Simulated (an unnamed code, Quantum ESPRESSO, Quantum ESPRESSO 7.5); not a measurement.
# Thickness dependence of honeycomb ZnS

What does each added layer of honeycomb ZnS bring in screening, and what does it do to the gap?

Calculated with Quantum ESPRESSO 7.5; plane-wave DFT, LDA, GBRV ultrasoft pseudopotentials (geometry by the unnamed code with PAW datasets; geometry under PBE and PBE-D3(BJ)).

## 1. Starting point

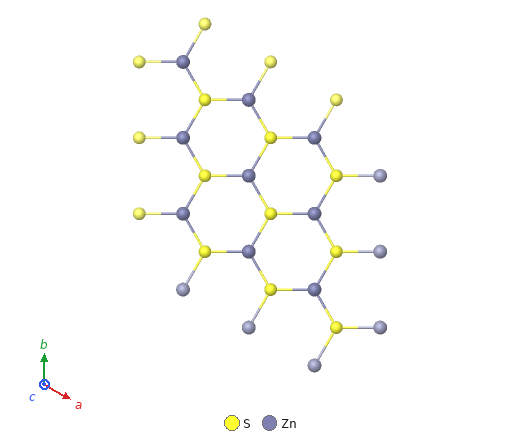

Start, viewed from above; sulfur yellow, zinc blue. 3×3×1 cells are drawn. Some periodic images of atoms are drawn too.

The cell holds 2 atoms: 1 S and 1 Zn. Its edges and angles: a = 3.890 Å, b = 3.890 Å, c = 17.000 Å, α = 90.0°, β = 90.0°, γ = 120.0°. It derives from ZnS. Vacuum lies along c.

Coordinates:

```cif
data_structure
_symmetry_space_group_name_H-M 'P 1'
_symmetry_Int_Tables_number 1
_cell_length_a 3.8900
_cell_length_b 3.8900
_cell_length_c 17.0000
_cell_angle_alpha 90.000
_cell_angle_beta 90.000
_cell_angle_gamma 120.000
_cell_volume 222.78
loop_
_atom_site_label
_atom_site_type_symbol
_atom_site_fract_x
_atom_site_fract_y
_atom_site_fract_z
_atom_site_occupancy
S1 S 0.66667 0.33333 0.50000 1
Zn2 Zn 0.33333 0.66667 0.50000 1
```

This sheet is a model structure: its symmetry is held, and its stability is not tested here.

## 2. Relaxation with the unnamed code, 1 layer

A relaxation in the unnamed code fixes the structure of this slab for the runs on it.

input.yaml

```yaml
crystal:
  lattice:
    - [3.89, 0.0, 0.0]
    - [-1.945, 3.3688388207, 0.0]
    - [0.0, 0.0, 17.0]
  atoms:
    - { symbol: S, position: [0.6666666667, 0.3333333333, 0.5] }
    - { symbol: Zn, position: [0.3333333333, 0.6666666667, 0.5] }
kpoints:
  mp_grid: { grid: [6, 6, 1] }
hamiltonian:
  xc: pbe
scf:
  occupations: { method: fermi_dirac, width: 0.05 }
  convergence: { dr2_threshold: 1.0e-08 }
efield:
  axis: 3
  dipole_correction: true
  ramp_position: 0.97
  ramp_width: 0.04
relax:
  f_tol: 0.01
  cell: { fix: [c, alpha, beta] }
output:
  write_potential: true
  write_density: true
  volumetric_format: npy
```

On the command line:

```bash
$ dft run input.yaml --threads 2 --pin off --max-ram 4096MiB --backend cpu --events-out ev --progress --plain --runs-dir out
```

Numbers of over 12 decimals in the logs are rounded to 6 here.

What it wrote:

```text
Warning: relax.cell: scf.convergence.dr2_threshold = 1e-8 eV is looser than the 2e-10 eV advised for a relaxation that steers and ends on the stress (1e-10 eV for each atom of the cell: 2). What an SCF threshold leaves in a stress goes as its square root, and in the free energy as the threshold itself, and one threshold admits the most on a small cell: [figures from the program's tests cut] Set scf.convergence.dr2_threshold to 2e-10 eV or tighter. The threshold is an SCF's pass mark: one that does not reach it within its budget of iterations ends unconverged, or closes short of it on a stop that the run arms, and scf.convergence.dr2_threshold's page says what that costs each kind of run
Engine: dft, aarch64-unknown-linux-gnu
Pseudopotentials: kind: paw
Pseudopotential: S, paw, valence charge 6, recommended cutoff 420 eV (normal), S.paw
Pseudopotential: Zn, paw, valence charge 12, recommended cutoff 420 eV (normal), Zn.paw
Functional definition: PBE
  parameter kappa = 0.804
  parameter beta = 0.066725
  exchange = pbe_x(kappa = kappa, mu = beta*pi^2/3)
  correlation = pbe_c(beta = beta)
Crystal: 2 atoms, lattice volume = 222.781 Å³
Basis set: ecut = 420 eV, 4401 PW (Γ), exchange–correlation on 54×54×240 points (8 copies of the dense FFT grid, shifted against one another)
Bands: 13, of which v1, the nominal top of the filled ones, is band 9 counted from 1 (8 counted from 0)
Symmetry: 6 space group operations
k-points: 7 of 36 (time reversal used)
Non-local potential: S, projectors of the file, l = 0: 2, l = 1: 2, l = 2: 2
Non-local potential: Zn, projectors of the file, l = 0: 2, l = 1: 2, l = 2: 3, l = 3: 1
PAW form: soft (Blöchl's): semilocal exchange-correlation on the pseudo side does not see the compensation charge
PAW one-centre angular grid: S, 110 points (default); XC on 64 Gauss nodes
PAW one-centre angular grid: Zn, 590 points (default); XC on 64 Gauss nodes
Initial density: superposition of atomic densities (neutral atoms: chi_scale 0, normalization atom), corrected by the library's trained network
Initial wavefunctions: pseudopotential atomic-orbital guess
Functional: x = pbe(κ = 0.804, μ = 0.219515), c = pbe(β = 0.066725)
SCF iter   1: F=—  HF=-4222.275228 eV  |F-HF|=—  |Δ(HF+E_count)|=         —  Δρ=9.12e-4  dr2=1.96e-3  ethr=1.77e-3  p=-0.000 e·Å  D=-4.44e-5 V/Å  ΔV_dip=0.00 eV  dr2_dipole=3.21e-9  V_vac-E_F(+/−)=4.82/4.82 eV  ⟨swp⟩=6.6  Hψ=633  notcnv=0
efield: sawtooth ramp at fractional position 0.9700 (set: `efield.ramp_position`, or a place that a band, a saddle search or an elastic batch's reference lends), width 0.0400; the density the first Hamiltonian is built on has a dipole p = -0.000 e·Å; the dipole correction subtracts the counter field D = -4.44e-5 V/Å, which shifts the + side's vacuum level by +0.00 eV against the − side's; the planar-averaged density in the ramp window peaks in size at 5.7e-6 e/Å³
preconditioner: auto → none  [insulator: Δε(μ)=2.526 eV  Ē_g=11.162 eV  σ=0.050 eV  W_gap=1.00  n_scr=8 (ndim 8)  ℏωp=10.6 eV  f_vac=0.749  D(μ)=0.00/eV (n_scr^D=0)  ε∞_Penn≈1.9]
SCF iter   2: F=—  HF=-4222.277527 eV  |F-HF|=—  |Δ(HF+E_count)|=   2.30e-3  Δρ=4.07e-4  dr2=2.84e-4  ethr=1.09e-5  p=-0.000 e·Å  D=-8.23e-6 V/Å  ΔV_dip=0.00 eV  dr2_dipole=3.25e-10  V_vac-E_F(+/−)=4.80/4.80 eV  ⟨swp⟩=2.3  Hψ=244  notcnv=0
SCF iter   3: F=—  HF=-4222.278159 eV  |F-HF|=—  |Δ(HF+E_count)|=   6.32e-4  Δρ=2.72e-4  dr2=1.09e-4  ethr=1.58e-6  p=-0.000 e·Å  D=-2.00e-5 V/Å  ΔV_dip=0.00 eV  dr2_dipole=1.10e-9  V_vac-E_F(+/−)=4.79/4.79 eV  ⟨swp⟩=2.0  Hψ=174  notcnv=0
SCF iter   4: F=—  HF=-4222.278308 eV  |F-HF|=—  |Δ(HF+E_count)|=   1.49e-4  Δρ=6.07e-5  dr2=7.72e-6  ethr=6.08e-7  p=-0.000 e·Å  D=-2.70e-6 V/Å  ΔV_dip=0.00 eV  dr2_dipole=3.43e-11  V_vac-E_F(+/−)=4.77/4.77 eV  ⟨swp⟩=2.0  Hψ=169  notcnv=0
SCF iter   5: F=—  HF=-4222.278350 eV  |F-HF|=—  |Δ(HF+E_count)|=   4.25e-5  Δρ=2.35e-5  dr2=2.20e-6  ethr=4.29e-8  p=-0.000 e·Å  D=-8.31e-6 V/Å  ΔV_dip=0.00 eV  dr2_dipole=1.77e-10  V_vac-E_F(+/−)=4.76/4.76 eV  ⟨swp⟩=2.0  Hψ=161  notcnv=0
SCF iter   6: F=—  HF=-4222.278353 eV  |F-HF|=—  |Δ(HF+E_count)|=   2.16e-6  Δρ=3.95e-6  dr2=1.81e-8  ethr=1.22e-8  p=-0.000 e·Å  D=-1.19e-6 V/Å  ΔV_dip=0.00 eV  dr2_dipole=3.94e-11  V_vac-E_F(+/−)=4.76/4.76 eV  ⟨swp⟩=2.0  Hψ=142  notcnv=0
SCF iter   7: F=-4222.278353 eV  HF=-4222.278353 eV  |F-HF|=1.75e-9  |Δ(HF+E_count)|=   4.36e-8  Δρ=8.12e-7  dr2=3.10e-9  ethr=5.56e-11  p=-0.000 e·Å  D=-9.39e-6 V/Å  ΔV_dip=0.00 eV  dr2_dipole=2.92e-10  V_vac-E_F(+/−)=4.76/4.76 eV  ⟨swp⟩=8.9  Hψ=570  notcnv=0
SCF 1 converged in 7 iterations: F = -4222.278353 eV  dr2 = 3.10e-9
  greatest PAW one-centre occupation: 0.986 electrons in one spin orbital (limit 2), on the Zn atom at site 1 (counted from 0), in its partial waves of l = 2
relax step   1: F+E_penalty+E_count = -4222.27835261 eV  Δ(F+E_penalty+E_count) = +0.000e0 eV  max|allowed force component| = 2.108e-5 eV/Å  Δτ_max = 0.0000 Å  P = -0.034 GPa  Ω = 222.781 Å³  fix = [c, alpha, beta]  reactions: c -0.000 GPa  (7 SCF iters, accepted)
Crystal: 2 atoms, lattice volume = 222.576 Å³
Initial density: handed on by an earlier stage of this run
Initial wavefunctions: those handed on with the density
iter 1 solved again at ethr=9.90e-9 eV; its pass at ethr=3.10e-3 eV (dr2=1.78e-6 eV) is discarded
SCF iter   1: F=—  HF=-4222.278418 eV  |F-HF|=—  |Δ(HF+E_count)|=         —  Δρ=3.68e-5  dr2=2.86e-6  ethr=9.90e-9  p=-0.000 e·Å  D=-9.40e-6 V/Å  ΔV_dip=0.00 eV  dr2_dipole=3.72e-10  V_vac-E_F(+/−)=4.76/4.76 eV  ⟨swp⟩=4.0  Hψ=694  notcnv=0
efield: sawtooth ramp at fractional position 0.9700 (set: `efield.ramp_position`, or a place that a band, a saddle search or an elastic batch's reference lends), width 0.0400; the density the first Hamiltonian is built on has a dipole p = -0.000 e·Å; the dipole correction subtracts the counter field D = -9.40e-6 V/Å, which shifts the + side's vacuum level by +0.00 eV against the − side's; the planar-averaged density in the ramp window peaks in size at 4.3e-6 e/Å³
preconditioner: auto → none  [insulator: Δε(μ)=2.544 eV  Ē_g=11.198 eV  σ=0.050 eV  W_gap=1.00  n_scr=8 (ndim 8)  ℏωp=10.6 eV  f_vac=0.746  D(μ)=0.00/eV (n_scr^D=0)  ε∞_Penn≈1.9]
SCF iter   2: F=—  HF=-4222.278418 eV  |F-HF|=—  |Δ(HF+E_count)|=   5.16e-7  Δρ=1.15e-5  dr2=3.41e-7  ethr=9.90e-9  p=0.000 e·Å  D=2.90e-6 V/Å  ΔV_dip=-0.00 eV  dr2_dipole=2.43e-10  V_vac-E_F(+/−)=4.76/4.76 eV  ⟨swp⟩=2.0  Hψ=154  notcnv=0
SCF iter   3: F=—  HF=-4222.278418 eV  |F-HF|=—  |Δ(HF+E_count)|=   1.49e-7  Δρ=9.76e-6  dr2=1.14e-7  ethr=1.90e-9  p=-0.000 e·Å  D=-5.33e-6 V/Å  ΔV_dip=0.00 eV  dr2_dipole=6.58e-11  V_vac-E_F(+/−)=4.76/4.76 eV  ⟨swp⟩=2.0  Hψ=148  notcnv=0
SCF iter   4: F=—  HF=-4222.278418 eV  |F-HF|=—  |Δ(HF+E_count)|=   2.35e-8  Δρ=2.82e-6  dr2=2.34e-8  ethr=6.35e-10  p=-0.000 e·Å  D=-1.56e-6 V/Å  ΔV_dip=0.00 eV  dr2_dipole=6.19e-12  V_vac-E_F(+/−)=4.76/4.76 eV  ⟨swp⟩=2.0  Hψ=126  notcnv=0
SCF iter   5: F=-4222.278418 eV  HF=-4222.278418 eV  |F-HF|=3.62e-10  |Δ(HF+E_count)|=   6.74e-9  Δρ=6.72e-7  dr2=1.08e-9  ethr=5.56e-11  p=-0.000 e·Å  D=-2.93e-6 V/Å  ΔV_dip=0.00 eV  dr2_dipole=1.69e-12  V_vac-E_F(+/−)=4.76/4.76 eV  ⟨swp⟩=8.0  Hψ=546  notcnv=0
SCF 2 converged in 5 iterations: F = -4222.278418 eV  dr2 = 1.08e-9
relax step   2: F+E_penalty+E_count = -4222.27841785 eV  Δ(F+E_penalty+E_count) = -6.524e-5 eV  max|allowed force component| = 5.417e-7 eV/Å  Δτ_max = 0.0000 Å  P = -0.018 GPa  Ω = 222.576 Å³  energy of the carried Pulay correction = +1.480e-5 eV  fix = [c, alpha, beta]  reactions: c -0.000 GPa  (5 SCF iters, accepted)
Initial wavefunctions: pseudopotential atomic-orbital guess (no wavefunctions were taken with the density)
iter 1 solved again at ethr=9.75e-7 eV; its pass at ethr=3.10e-3 eV (dr2=1.76e-4 eV) is discarded
SCF iter   1: F=—  HF=-4222.278400 eV  |F-HF|=—  |Δ(HF+E_count)|=         —  Δρ=1.18e-6  dr2=3.27e-9  ethr=9.75e-7  p=-0.000 e·Å  D=-2.93e-6 V/Å  ΔV_dip=0.00 eV  dr2_dipole=1.29e-12  V_vac-E_F(+/−)=4.76/4.76 eV  ⟨swp⟩=3.0  Hψ=872  notcnv=0
efield: sawtooth ramp at fractional position 0.9700 (set: `efield.ramp_position`, or a place that a band, a saddle search or an elastic batch's reference lends), width 0.0400; the density the first Hamiltonian is built on has a dipole p = -0.000 e·Å; the dipole correction subtracts the counter field D = -2.93e-6 V/Å, which shifts the + side's vacuum level by +0.00 eV against the − side's; the planar-averaged density in the ramp window peaks in size at 4.3e-6 e/Å³
eigensolver tolerance schedule: the retry pair's looser diagonalisation over-reported the residual by 53704.90 of it (diagonalisation noise at an unbounded share of the residual, at the tolerance the schedule requests for it); recorded, not acted on — ethr = c·dr2/N_el stays at c = 1.0e-1
preconditioner: auto → none  [insulator: Δε(μ)=2.543 eV  Ē_g=11.198 eV  σ=0.050 eV  W_gap=1.00  n_scr=8 (ndim 8)  ℏωp=10.6 eV  f_vac=0.746  D(μ)=0.00/eV (n_scr^D=0)  ε∞_Penn≈1.9]
SCF iter   2: F=—  HF=-4222.278410 eV  |F-HF|=—  |Δ(HF+E_count)|=   1.01e-5  Δρ=1.36e-6  dr2=2.46e-9  ethr=1.82e-11  p=-0.000 e·Å  D=-2.21e-6 V/Å  ΔV_dip=0.00 eV  dr2_dipole=5.09e-13  V_vac-E_F(+/−)=4.76/4.76 eV  ⟨swp⟩=12.7  Hψ=767  notcnv=0
SCF iter   3: F=-4222.278410 eV  HF=-4222.278410 eV  |F-HF|=2.27e-11  |Δ(HF+E_count)|=  6.27e-10  Δρ=4.68e-7  dr2=2.66e-10  ethr=1.37e-11  p=-0.000 e·Å  D=-2.53e-6 V/Å  ΔV_dip=0.00 eV  dr2_dipole=3.99e-14  V_vac-E_F(+/−)=4.76/4.76 eV  ⟨swp⟩=5.7  Hψ=528  notcnv=0
SCF 3 converged in 3 iterations: F = -4222.278410 eV  dr2 = 2.66e-10
relax step   3: F+E_penalty+E_count = -4222.27840963 eV  Δ(F+E_penalty+E_count) = +8.215e-6 eV  max|allowed force component| = 1.836e-6 eV/Å  Δτ_max = 0.0000 Å  P = -0.018 GPa  Ω = 222.576 Å³  fix = [c, alpha, beta]  reactions: c -0.000 GPa  stress off target by 2.73e-2 GPa on what of the cell is left free  SCF on the basis re-selected at this cell (its energy is not comparable with the rows above)  (3 SCF iters)
basis re-selected at this cell: Δ(F+E_penalty+E_count) = +8.215e-6 eV, ΔP = -0.000 GPa vs the last step (what re-selecting the basis moved, of the pressure what is left beyond the Pulay correction that the steps carried, after the strain that the cell walked since its last selection, with what the two solves' SCF thresholds leave and, on support functions, any second-order correction that the steps lacked; it is no m [...]
SCF converged after 3 iterations
Free energy (F): -4222.278410 eV
Harris-Foulkes:  -4222.278410 eV  (|F-HF|=2.27e-11)
Internal energy: -4222.278410 eV  (E = F + TS)
E sigma→0 (E₀):  -4222.278410 eV
Fermi energy:    -2.745300 eV
Dipole field:    D = -0.000002 V/Å  (p = -0.000003 e·Å, saw-weighted, corrected)
Work function:   Φ+ = 4.7584 eV   Φ− = 4.7583 eV
Levels:          The Fermi level and band energies are counted from a zero that moves with the ramp; work functions are not
--- Per-component energies (eV) ---
  E_band       = -163.973050
  E_kinetic    = 237.240533
  E_local      = -7089.016185  (includes V_loc(G=0)·N_el)
  E_nonlocal   = 642.045902
  E_hartree    = 3292.759206
  E_xc         = -233.642171
  E_vxc        = -138.404445  (∫ρ·V_xc dr)
  E_paw        = -2427.941770  (= ΣΔE_a)
  E_vpaw       = -401.357019  (= ΣTr[D̂ρ^β])
  E_aug_tail   = -0.000360  (compensation charges beyond the density's cutoff)
  E_efield     = 0.000000  (sawtooth field / dipole correction)
  E_vefield    = 0.000007  (∫n·V_field dr)
  E_ewald      = 1356.276436
  E_smearing   = -0.000000  (= −TS)
  E_closure    = 0.000000  (closes the sum)
  Σ components = -4222.278410   (vs F -4222.278410, Δ=0.00e0)
--- Forces (eV/Å), atoms counted from 1 ---
  atom   1  S      0.00000000     0.00000000     0.00000174
  atom   2  Zn    -0.00000000    -0.00000000    -0.00000193
  max |Σ_I F_I| component: 1.91e-7 eV/Å
--- Stress (GPa, compression-positive) ---
       -0.027289       0.000000       0.000000
        0.000000      -0.027289      -0.000000
        0.000000      -0.000000      -0.000036
  P = ⅓ Tr σ = -0.0182 GPa (-0.182 kbar)
--- Band table (eV; the first three rows and the last of 7) ---
  k-point 0: bands = [... 5 lower, -9.5531, -5.5995, -4.0392, -4.0392, -1.4960, 1.4663, 1.6158, 2.4490]
  k-point 1: bands = [... 5 lower, -9.5404, -5.4732, -5.3293, -4.4693, -0.3365, 1.7301, 1.8169, 2.6926]
  k-point 2: bands = [... 5 lower, -9.5108, -7.3290, -5.2053, -4.6998, 0.1854, 1.2561, 2.5773, 3.6428]
  k-point 6: bands = [... 5 lower, -9.2756, -7.9898, -7.0196, -4.1213, 0.8578, 2.4536, 3.6215, 4.6359]
--- Relaxed structure (2 steps of the walk, 2 accepted, 1 SCFs on fresh bases) ---
  F+E_penalty+E_count = -4222.27840963 eV   max|allowed force component| = 1.836e-6 eV/Å   (the final SCF, on the basis selected at the relaxed cell)
  cell:  # Å, volume = 222.5759 Å³
    - [3.888206, 0, 0]
    - [-1.944103, 3.367285, 0]
    - [0, 0, 17.0]
  atoms:
    - { symbol: S, position: [0.666667, 0.333333, 0.500000] }
    - { symbol: Zn, position: [0.333333, 0.666667, 0.500000] }
```

Wall time 2.9 s (2 threads of Arm Neoverse V2, shared host); peak memory 0.39 GiB.

Little changed from the start: no atom moved by 0.005 Å and no cell edge by 0.1 %.

Numbers from this step:

```
free energy                                                      : -4222.2784 eV
Fermi energy                                                     : -2.745 eV
gap by band count                                                : 2.543 eV
symmetry operations                                              : 6
dipole along the normal                                          : -2.80e-6 e·Å
vacuum level at the upper face over a Fermi level inside the gap : 4.758 eV
vacuum level at the lower face over a Fermi level inside the gap : 4.758 eV
```

[end of part 1 of 7]

[Logs are printed without paths, hosts, clocks, repeated set-up lines and the standing remarks that a program may print on its own settings, such as how far it seeks lower states.]

[Hosts, paths, dates, database ids (printed as entryN), source tags and the programs' standing remarks are cut or masked in the printed files.]

[Maps of the electrostatic potential energy from the unnamed code leave out the sawtooth potential of an applied field or a dipole correction, so their vacuum need not be flat; planar profiles and work functions include it.]
